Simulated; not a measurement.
**Single-point calculation, with input and output: W**

System: W (slab, 2 atoms in the cell).
Method: DFT, PBE, all-electron LAPW, scalar-relativistic, no spin polarisation.

Figures and captions count atoms from 1; the log counts them from 0 in places.

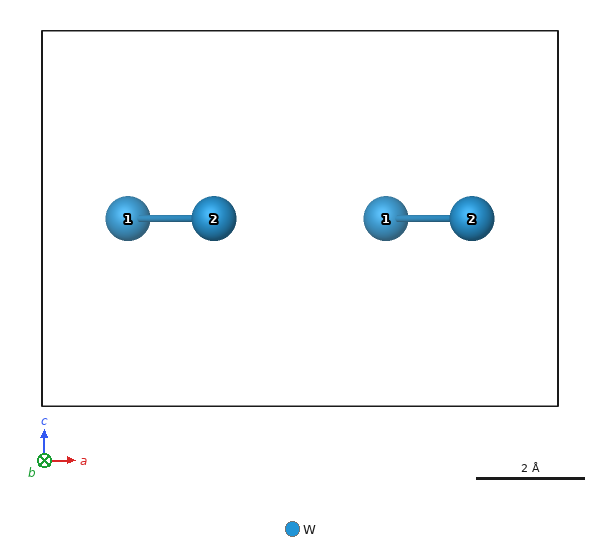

The structure (ball-and-stick view of the 2 × 1 repeat of the cell, with the vacuum cut short, along the b axis; atoms are numbered from 1 in the order of the input). An atom can appear more than once, as a periodic image.

### Results in brief

```json
{"quantity": "outcome", "value": "converged"}
{"quantity": "electrons in bands", "value": "76"}
{"quantity": "free energy", "value": "−878391.2164 eV"}
{"quantity": "Fermi energy", "value": "−1.841 eV"}
{"quantity": "electronic character", "value": "metal"}
{"quantity": "largest force (length of the vector)", "value": "2.738 eV/Å"}
{"quantity": "hardware", "value": "1 thread of Intel Xeon (Sapphire Rapids), 192 GiB of memory available, shared host"}
{"quantity": "wall time", "value": "92 s"}
{"quantity": "peak memory", "value": "0.97 GiB"}
```

### Notes

Spin–orbit coupling is left out, which matters for W.

### Input
```yaml
crystal:
  lattice:
    - [4.8090188008, 0.0, 0.0]
    - [0.0, 4.9508412191, 0.0]
    - [0.0, 0.0, 16.0]
  atoms:
    - { symbol: W, position: [0.333333333, 0.75, 0.5] }
    - { symbol: W, position: [0.666666667, 0.25, 0.5] }
kpoints:
  mp_grid: { grid: [7, 7, 1] }
scf:
  occupations: { method: fermi_dirac, width: 0.05 }
hamiltonian:
  xc: pbe
  pseudopotentials: { kind: all_electron, lapw: { basis_error: 0.001 } }
output:
  forces: true
  stress: true
  eigenvalues: true
  populations: true
  dos: { projected: true, de: 0.2, e_range: [-14, 8] }
efield:
  axis: 3
  amplitude: 0
  dipole_correction: true
```

Command:
```bash
dft run input.yaml --threads 1 --pin off --max-ram 3584MiB --backend cpu --events-out ev --progress --plain --runs-dir out
```

### What the program printed
```
W: projections on atomic orbitals take those of the free atom 1s2 2s2 2p6 3s2 3p6 3d10 4s2 4p6 4d10 4f14 5s2 5p6 5d4 6s2, of charge +0.00 (hamiltonian.pseudopotentials.projection_atoms)
LAPW: plane waves up to 7.862 Å⁻¹, error target 1.0e-3 eV per atom; small_component_spin mean_spin; W in spheres of 1.475 Å, 38 of its electrons in bands, Dirac shells [] (how accurate: hamiltonian.pseudopotentials.lapw.basis_error, Limitations)
Engine: dft, x86_64-unknown-linux-gnu
Pseudopotentials: kind: all_electron
Pseudopotential: W, LAPW, valence charge 38, lapw/all_electron/scalar/gaussian/W, Koelling and Harmon's equation, gaussian nucleus
Functional definition: PBE
  parameter kappa = 0.804
  parameter beta = 0.06672455060314922
  exchange = pbe_x(kappa = kappa, mu = beta*pi^2/3)
  correlation = pbe_c(beta = beta)
Crystal: 2 atoms, lattice volume = 380.939 Å³
Basis set: ecut = 235.5060608085341 eV, 3117 PW (Γ), exchange–correlation at level 2
Bands: 46, of which v1, the nominal top of the filled ones, is band 38 counted from 1 (37 counted from 0)
Symmetry: 4 space group operations
k-points: 16 of 49
Non-local potential: W, projectors of the file, none
Initial density: superposition of atomic densities (neutral atoms: chi_scale 0, normalization atom)
Initial wavefunctions: plane waves of lowest kinetic energy (no species holds an atomic orbital)
Functional: x = pbe(κ = 0.804, μ = 0.2195149727645171), c = pbe(β = 0.06672455060314922)
iter 1 solved again at ethr=3.91e-3 eV; its pass at ethr=1.00e-1 eV (dr2=2.97e0 eV) is discarded
SCF iter   1: F=—  HF=-878392.067654 eV  |F-HF|=—  |Δ(HF+E_count)|=         —  Δρ=1.81e-2  dr2=2.97e0  ethr=3.91e-3  p=0.000 e·Å  D=6.89e-15 V/Å  ΔV_dip=-0.00 eV  dr2_dipole=9.65e-17  V_vac-E_F(+/−)=5.19/5.19 eV  ⟨swp⟩=2.6  Hψ=4634  notcnv=0
efield: sawtooth ramp at fractional position 0.9500 (placed from the atoms, in the widest stretch of the axis that holds none; the zero of the levels goes with the place), width 0.1000; the density the first Hamiltonian is built on has a dipole p = 0.000 e·Å; the dipole correction subtracts the counter field D = 3.37e-14 V/Å, which shifts the + side's vacuum level by -0.00 eV against the − side's; the planar-averaged density in the ramp window peaks in size at 3.7e-7 e/Å³
preconditioner: auto → LDOS  [metal: Δε(μ)=0.059 eV  Ē_g=2.894 eV  σ=0.050 eV  W_gap=0.28  n_scr=66 (ndim 8)  ℏωp=6.6 eV  f_vac=0.746  D(μ)=5.64/eV (n_scr^D=28)  β→1.0]
SCF iter   2: F=—  HF=-878391.761325 eV  |F-HF|=—  |Δ(HF+E_count)|=   3.06e-1  Δρ=1.74e-2  dr2=2.27e0  ethr=3.91e-3  p=0.000 e·Å  D=1.48e-6 V/Å  ΔV_dip=-0.00 eV  dr2_dipole=1.02e-10  V_vac-E_F(+/−)=4.71/4.71 eV  ⟨swp⟩=3.0  Hψ=2400  notcnv=0
iter 3 solved again at ethr=6.83e-5 eV; its pass at ethr=2.99e-3 eV (dr2=5.19e-2 eV) is discarded
SCF iter   3: F=—  HF=-878391.209578 eV  |F-HF|=—  |Δ(HF+E_count)|=   5.52e-1  Δρ=2.94e-3  dr2=5.20e-2  ethr=6.83e-5  p=0.000 e·Å  D=2.07e-7 V/Å  ΔV_dip=-0.00 eV  dr2_dipole=3.00e-13  V_vac-E_F(+/−)=4.92/4.92 eV  ⟨swp⟩=2.0  Hψ=3800  notcnv=0
SCF iter   4: F=—  HF=-878391.214326 eV  |F-HF|=—  |Δ(HF+E_count)|=         —  Δρ=9.55e-4  dr2=3.68e-3  ethr=6.83e-5  p=0.000 e·Å  D=2.72e-7 V/Å  ΔV_dip=-0.00 eV  dr2_dipole=2.76e-12  V_vac-E_F(+/−)=4.85/4.85 eV  ⟨swp⟩=2.0  Hψ=2263  notcnv=0
the basis was enlarged: its passes take 818.8 KiB over the memory plan, 1 of 1 planned eigensolver slots
SCF iter   5: F=—  HF=-878391.216557 eV  |F-HF|=—  |Δ(HF+E_count)|=   2.23e-3  Δρ=3.85e-4  dr2=1.08e-3  ethr=4.85e-6  p=0.000 e·Å  D=6.69e-8 V/Å  ΔV_dip=-0.00 eV  dr2_dipole=8.11e-14  V_vac-E_F(+/−)=4.83/4.83 eV  ⟨swp⟩=3.0  Hψ=2280  notcnv=0
SCF iter   6: F=—  HF=-878391.216376 eV  |F-HF|=—  |Δ(HF+E_count)|=   1.82e-4  Δρ=1.37e-4  dr2=1.00e-4  ethr=1.43e-6  p=0.000 e·Å  D=5.54e-8 V/Å  ΔV_dip=-0.00 eV  dr2_dipole=6.99e-14  V_vac-E_F(+/−)=4.82/4.82 eV  ⟨swp⟩=3.0  Hψ=2249  notcnv=0
SCF iter   7: F=—  HF=-878391.216421 eV  |F-HF|=—  |Δ(HF+E_count)|=   4.55e-5  Δρ=3.82e-5  dr2=9.25e-6  ethr=1.32e-7  p=0.000 e·Å  D=1.40e-8 V/Å  ΔV_dip=-0.00 eV  dr2_dipole=1.93e-15  V_vac-E_F(+/−)=4.82/4.82 eV  ⟨swp⟩=3.0  Hψ=2315  notcnv=0
SCF iter   8: F=—  HF=-878391.216410 eV  |F-HF|=—  |Δ(HF+E_count)|=   1.16e-5  Δρ=3.52e-5  dr2=6.41e-6  ethr=1.22e-8  p=0.000 e·Å  D=6.65e-9 V/Å  ΔV_dip=-0.00 eV  dr2_dipole=1.69e-16  V_vac-E_F(+/−)=4.82/4.82 eV  ⟨swp⟩=3.0  Hψ=2294  notcnv=0
SCF iter   9: F=—  HF=-878391.216410 eV  |F-HF|=—  |Δ(HF+E_count)|=   8.49e-8  Δρ=7.81e-6  dr2=2.34e-7  ethr=8.43e-9  p=0.000 e·Å  D=5.73e-9 V/Å  ΔV_dip=-0.00 eV  dr2_dipole=5.04e-16  V_vac-E_F(+/−)=4.82/4.82 eV  ⟨swp⟩=3.0  Hψ=2274  notcnv=0
SCF iter  10: F=-878391.216410 eV  HF=-878391.216410 eV  |F-HF|=3.55e-8  |Δ(HF+E_count)|=   4.79e-7  Δρ=2.49e-6  dr2=3.13e-8  ethr=3.07e-10  p=0.000 e·Å  D=9.99e-10 V/Å  ΔV_dip=-0.00 eV  dr2_dipole=1.20e-16  V_vac-E_F(+/−)=4.82/4.82 eV  ⟨swp⟩=3.0  Hψ=2318  notcnv=0
SCF 1 converged in 10 iterations: F = -878391.216410 eV  dr2 = 3.13e-8
```

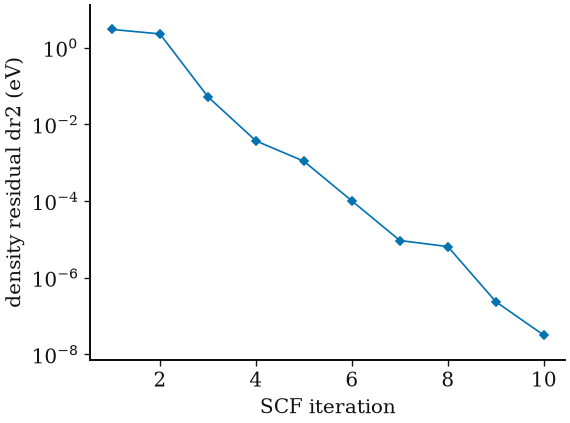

Convergence of the self-consistent field: density residual dr2 against the SCF iteration. The residual falls at every step.

```
SCF converged after 10 iterations
Free energy (F): -878391.216410 eV
Harris-Foulkes:  -878391.216410 eV  (|F-HF|=3.55e-8)
Internal energy: -878391.144623 eV  (E = F + TS)
E sigma→0 (E₀):  -878391.180517 eV
Entropy (-TS):   -0.071787 eV (-35.894 meV/atom)
Fermi energy:    -1.840857 eV
Dipole field:    D = 0.000000 V/Å  (p = 0.000000 e·Å, saw-weighted, corrected)
Work function:   Φ+ = 4.8218 eV   Φ− = 4.8218 eV
Levels:          The Fermi level and band energies are counted from a zero that moves with the ramp; work functions are not
--- Per-component energies (eV) ---
  E_band       = -6370.369626
  E_kinetic    = 983723.227394
  E_xc         = -17650.229920
  E_efield     = 0.000000  (sawtooth field / dipole correction)
  E_electrostatic = -1844464.142098  (all electrons and nuclei)
  E_smearing   = -0.071787  (= −TS)
  E_closure    = 0.000000  (closes the sum)
  E_atoms      = -878381.577246  (free atoms, spherical and without spin; not in F)
  Σ components = -878391.216410   (vs F -878391.216410, Δ=0.00e0)
  Basis errors (estimates in eV, not in F): energy 5.0e-4 per atom: plane waves 4.6e-4 (2.8e-4 summed), levels above the bands 3.0e-38, relativity 9.4e-8, radial functions 4.1e-5, core shells 2.5e-7; eigenvalues (radial functions only) 6.7e-7; not estimated: angular momenta, meshes, grids; target (lapw.basis_error) 1.0e-3; muffin-tin radii W 1.475 Å
--- Forces (eV/Å), atoms counted from 1 ---
  atom   1  W      2.73780981     0.00000000     0.00000000
  atom   2  W     -2.73780981     0.00000000     0.00000000
  max |Σ_I F_I| component: 9.84e-9 eV/Å
--- Stress (GPa, compression-positive) ---
       -4.108301       0.000000       0.000000
        0.000000      -8.543933       0.000000
        0.000000       0.000000       0.000562
  P = ⅓ Tr σ = -4.2172 GPa (-42.172 kbar)
--- Band table (eV; the first three rows and the last of 16) ---
  k-point 0: bands = ["-235.2462", "-235.2462", "-235.2169", "-235.2169", "-235.1324", "-235.1324", "-235.1309", "-235.1309", "-235.1116", "-235.1116", "-75.9599", "-75.9389", "-40.2889", "-40.2495", "-40.2013", "-40.1066", "-40.0431", "-39.7702", "-30.4063", "-30.4059", "-30.4057", "-30.4056", "-30.3211", "-30.3176", "-30.2990", "-30.2943", "-30.2662", "-30.2637", "-30.2625", "-30.2498", "-30.2491", "-30.2439", "-5.5564", "-2.9204", "-2.7092", "-2.3555", "-2.1880", "-1.8685", "-1.2126", "-1.1211", "-0.8212", "-0.2701", "-0.2466", "0.0901", "1.9641", "2.5417"]
  k-point 1: bands = ["-235.2462", "-235.2462", "-235.2169", "-235.2169", "-235.1324", "-235.1324", "-235.1309", "-235.1309", "-235.1116", "-235.1116", "-75.9589", "-75.9399", "-40.2870", "-40.2515", "-40.2008", "-40.1289", "-40.0121", "-39.7796", "-30.4063", "-30.4059", "-30.4057", "-30.4056", "-30.3209", "-30.3178", "-30.2988", "-30.2946", "-30.2661", "-30.2638", "-30.2618", "-30.2498", "-30.2495", "-30.2441", "-5.3884", "-3.0807", "-2.4318", "-2.3616", "-2.1417", "-1.8950", "-1.2900", "-1.2651", "-1.0961", "-0.7140", "0.3420", "0.4259", "0.7983", "2.7148"]
  k-point 2: bands = ["-235.2462", "-235.2462", "-235.2169", "-235.2169", "-235.1324", "-235.1324", "-235.1309", "-235.1309", "-235.1116", "-235.1116", "-75.9560", "-75.9428", "-40.2815", "-40.2569", "-40.1985", "-40.1585", "-39.9579", "-39.8068", "-30.4062", "-30.4059", "-30.4057", "-30.4057", "-30.3205", "-30.3183", "-30.2982", "-30.2953", "-30.2656", "-30.2640", "-30.2599", "-30.2516", "-30.2487", "-30.2449", "-4.8943", "-3.1182", "-2.3567", "-2.3544", "-2.0792", "-1.9973", "-1.8595", "-1.4613", "-1.0515", "-0.9640", "-0.1409", "0.6539", "1.0470", "3.0712"]
  k-point 15: bands = ["-235.2462", "-235.2462", "-235.2169", "-235.2169", "-235.1324", "-235.1324", "-235.1309", "-235.1309", "-235.1116", "-235.1116", "-75.9517", "-75.9471", "-40.2734", "-40.2649", "-40.1946", "-40.1845", "-39.8974", "-39.8466", "-30.4060", "-30.4059", "-30.4058", "-30.4058", "-30.3198", "-30.3191", "-30.2973", "-30.2963", "-30.2651", "-30.2645", "-30.2572", "-30.2542", "-30.2475", "-30.2461", "-3.8029", "-3.5480", "-2.5536", "-2.4401", "-1.9086", "-1.7431", "-1.5097", "-1.2528", "-0.7879", "-0.6795", "-0.4981", "-0.2515", "1.3492", "2.2161"]
--- Löwdin populations: 2 sites ---
  site symbol       q [e]
     0      W     73.9270
     1      W     73.9270
  spilling = 0.000986 (of n_electrons = 148.000000)
```

### File dos.tsv
```
# E-E_F[eV]	g_bin_mean(E)[states/eV]	N(E)
# format = dft-dos/2
# fermi_ev = -1.840857
# fermi_mp_grid = 7 7 1
# fermi_mp_shift = 0 0 0
# tetrahedron_fermi_ev = -1.841650
# g_bin_mean(E): the states in a bin one row spacing wide, centred on E, divided by that spacing. States that the method places at a single energy (under output.dos.method: tetrahedron, those of a tetrahedron whose four corners have one energy) are counted whole in the row whose bin holds that energy (on the edge of two bins, in the lower row). The sum of g_bin_mean over a run of rows, times the row spacing, is the number of states from half a spacing under the first of them to half a spacing over the last (a plain sum, not the trapezoid rule).
-14.000000	0.000000e0	6.400000e1
-13.800000	0.000000e0	6.400000e1
-13.600000	0.000000e0	6.400000e1
-13.400000	0.000000e0	6.400000e1
-13.200000	0.000000e0	6.400000e1
-13.000000	0.000000e0	6.400000e1
-12.800000	0.000000e0	6.400000e1
-12.600000	0.000000e0	6.400000e1
-12.400000	0.000000e0	6.400000e1
-12.200000	0.000000e0	6.400000e1
-12.000000	0.000000e0	6.400000e1
-11.800000	0.000000e0	6.400000e1
-11.600000	0.000000e0	6.400000e1
-11.400000	0.000000e0	6.400000e1
-11.200000	0.000000e0	6.400000e1
-11.000000	0.000000e0	6.400000e1
-10.800000	0.000000e0	6.400000e1
-10.600000	0.000000e0	6.400000e1
-10.400000	0.000000e0	6.400000e1
-10.200000	0.000000e0	6.400000e1
-10.000000	0.000000e0	6.400000e1
-9.800000	0.000000e0	6.400000e1
-9.600000	0.000000e0	6.400000e1
-9.400000	0.000000e0	6.400000e1
-9.200000	0.000000e0	6.400000e1
-9.000000	0.000000e0	6.400000e1
-8.800000	0.000000e0	6.400000e1
-8.600000	0.000000e0	6.400000e1
-8.400000	0.000000e0	6.400000e1
-8.200000	0.000000e0	6.400000e1
-8.000000	0.000000e0	6.400000e1
-7.800000	0.000000e0	6.400000e1
-7.600000	0.000000e0	6.400000e1
-7.400000	0.000000e0	6.400000e1
-7.200000	0.000000e0	6.400000e1
-7.000000	0.000000e0	6.400000e1
-6.800000	0.000000e0	6.400000e1
-6.600000	0.000000e0	6.400000e1
-6.400000	0.000000e0	6.400000e1
-6.200000	0.000000e0	6.400000e1
-6.000000	0.000000e0	6.400000e1
-5.800000	0.000000e0	6.400000e1
-5.600000	0.000000e0	6.400000e1
-5.400000	0.000000e0	6.400000e1
-5.200000	0.000000e0	6.400000e1
-5.000000	0.000000e0	6.400000e1
-4.800000	0.000000e0	6.400000e1
-4.600000	0.000000e0	6.400000e1
-4.400000	0.000000e0	6.400000e1
-4.200000	0.000000e0	6.400000e1
-4.000000	0.000000e0	6.400000e1
-3.800000	4.003141e-3	6.400000e1
-3.600000	6.961190e-1	6.404403e1
-3.400000	8.145277e-1	6.422367e1
-3.200000	9.345960e-1	6.439191e1
-3.000000	1.013486e0	6.459086e1
-2.800000	1.086152e0	6.479876e1
-2.600000	1.534431e0	6.505596e1
-2.400000	1.209697e0	6.534025e1
-2.200000	1.696118e0	6.565196e1
-2.000000	1.010872e0	6.592144e1
-1.800000	2.335482e-1	6.600000e1
-1.600000	1.184704e0	6.614819e1
-1.400000	2.230099e0	6.644204e1
-1.200000	3.863445e0	6.714226e1
-1.000000	2.577249e0	6.781711e1
-0.800000	2.755520e0	6.822262e1
-0.600000	1.372629e1	6.939063e1
-0.400000	7.057518e0	7.190640e1
-0.200000	1.157246e1	7.415553e1
0.000000	8.500103e0	7.600332e1
0.200000	6.526587e0	7.730347e1
0.400000	6.819974e0	7.890344e1
0.600000	7.942684e0	8.018836e1
0.800000	5.170447e0	8.150734e1
1.000000	3.913403e0	8.242559e1
1.200000	4.207126e0	8.331301e1
1.400000	5.939754e0	8.403403e1
1.600000	4.940962e0	8.533837e1
1.800000	3.006971e0	8.627768e1
2.000000	1.801011e0	8.661302e1
2.200000	2.848577e0	8.697112e1
2.400000	2.044704e0	8.757783e1
2.600000	1.396231e0	8.793830e1
2.800000	1.377052e0	8.815709e1
3.000000	2.060074e0	8.856616e1
3.200000	2.430316e0	8.896592e1
3.400000	2.233878e0	8.944888e1
3.600000	1.883433e0	8.989214e1
3.800000	1.607563e0	9.026030e1
4.000000	1.788530e0	9.051642e1
4.200000	1.713774e0	9.088920e1
4.400000	1.596709e0	9.124015e1
4.600000	1.580262e0	9.151154e1
4.800000	7.341039e-1	9.179323e1
5.000000	7.349311e-1	9.196768e1
5.200000	0.000000e0	9.200000e1
5.400000	0.000000e0	9.200000e1
5.600000	0.000000e0	9.200000e1
5.800000	0.000000e0	9.200000e1
6.000000	0.000000e0	9.200000e1
6.200000	0.000000e0	9.200000e1
6.400000	0.000000e0	9.200000e1
6.600000	0.000000e0	9.200000e1
6.800000	0.000000e0	9.200000e1
7.000000	0.000000e0	9.200000e1
7.200000	0.000000e0	9.200000e1
7.400000	0.000000e0	9.200000e1
7.600000	0.000000e0	9.200000e1
7.800000	0.000000e0	9.200000e1
8.000000	0.000000e0	9.200000e1
```

### File populations.tsv
```
# site	symbol	l	j	q
# orbitals = lowdin
# n_electrons = 148.000000
# spilling = 0.000986
# projection_atom_W: 1s2 2s2 2p6 3s2 3p6 3d10 4s2 4p6 4d10 4f14 5s2 5p6 5d4 6s2
0	W	0_1S	-	2.000000
0	W	0_2S	-	1.999998
0	W	0_3S	-	1.999969
0	W	0_4S	-	1.999686
0	W	0_5S	-	1.994608
0	W	0_6S	-	1.359178
0	W	1_2P	-	6.000000
0	W	1_3P	-	6.000000
0	W	1_4P	-	5.999971
0	W	1_5P	-	5.994840
0	W	2_3D	-	10.000000
0	W	2_4D	-	9.999994
0	W	2_5D	-	4.578868
0	W	3_4F	-	13.999908
1	W	0_1S	-	2.000000
1	W	0_2S	-	1.999998
1	W	0_3S	-	1.999969
1	W	0_4S	-	1.999686
1	W	0_5S	-	1.994608
1	W	0_6S	-	1.359178
1	W	1_2P	-	6.000000
1	W	1_3P	-	6.000000
1	W	1_4P	-	5.999971
1	W	1_5P	-	5.994840
1	W	2_3D	-	10.000000
1	W	2_4D	-	9.999994
1	W	2_5D	-	4.578868
1	W	3_4F	-	13.999908
```

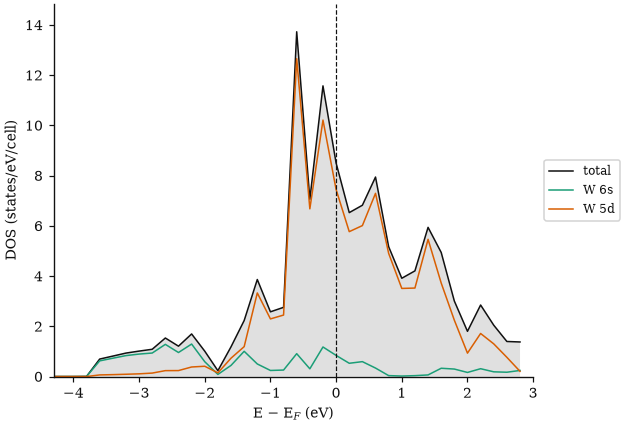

Density of states (projected on atomic shells), with energies from the Fermi level. There are states at the Fermi level: a metal at this level of theory.

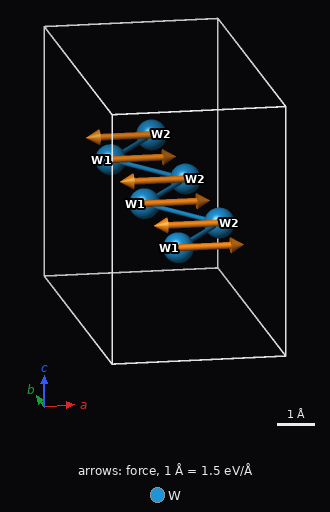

Forces on the atoms as orange arrows (ball-and-stick view of the 1 × 2 repeat of the cell, with the vacuum cut short, seen slightly off an axis; bonded neighbours outside the cell are drawn too; atoms are numbered from 1 in the order of the input). The largest act on W1, W2 (2.74 eV/Å). The geometry is not a stationary point of this energy.
